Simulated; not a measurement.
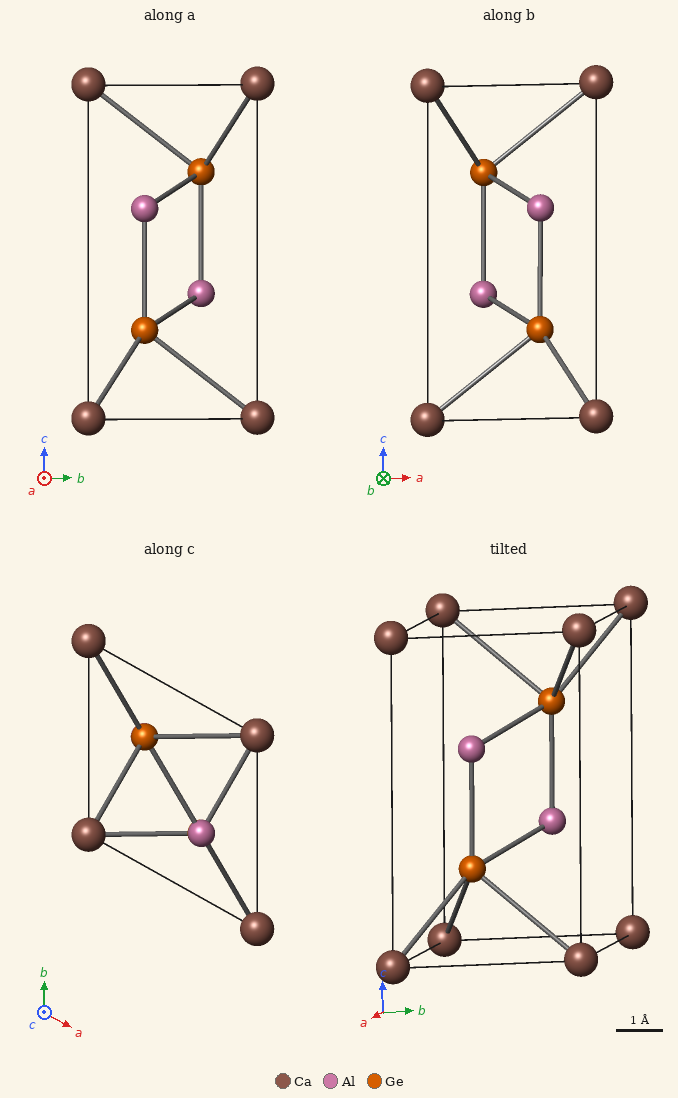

Shown here is a ball-and-stick view of the crystal, taken along the a axis, along the b axis, along the c axis and slightly off an axis. Thin lines show the unit cell, with boundary atoms drawn in all their periodic places.

Lattice parameters: a = 4.2438 Å, b = 4.2539 Å, c = 7.3384 Å, α = 90.379°, β = 88.772°, γ = 119.244°.

### Record the structure as a CIF in P1 with every atom of the cell, with free fractional coordinates to two decimals.

```cif
data_structure
_symmetry_space_group_name_H-M 'P 1'
_symmetry_Int_Tables_number 1
_cell_length_a 4.2438
_cell_length_b 4.2539
_cell_length_c 7.3384
_cell_angle_alpha 90.379
_cell_angle_beta 88.772
_cell_angle_gamma 119.244
_cell_volume 115.57
loop_
_atom_site_label
_atom_site_type_symbol
_atom_site_fract_x
_atom_site_fract_y
_atom_site_fract_z
_atom_site_occupancy
Ca1 Ca 0.00 0.00 0.00 1
Al1 Al 0.67 0.33 0.63 1
Al2 Al 0.33 0.67 0.38 1
Ge1 Ge 0.67 0.33 0.27 1
Ge2 Ge 0.33 0.67 0.74 1
```

It derives from a generated cell, made by putting these elements into a known structure type (the compound may or may not exist in this form), with the atoms shaken. The atoms were relaxed in a fixed cell with DFT, PAW plane waves, PBEsol.

At this level of theory the cell isn't at rest (stretched, at -4 GPa), so its distances can differ from those at equilibrium, the more so the softer the solid.

Run time: the run behind this (5 atoms in its input) needed 22 s of wall time on 2 threads of AMD EPYC 7R43 (Zen 3), with a peak memory of 0.48 GiB. Launch command: `dft run input.yaml --threads 2 --pin off --max-ram 2560MiB --backend cpu --events-out ev --progress --plain --runs-dir out`. The host was shared, so the time is rough. The program was a development build.
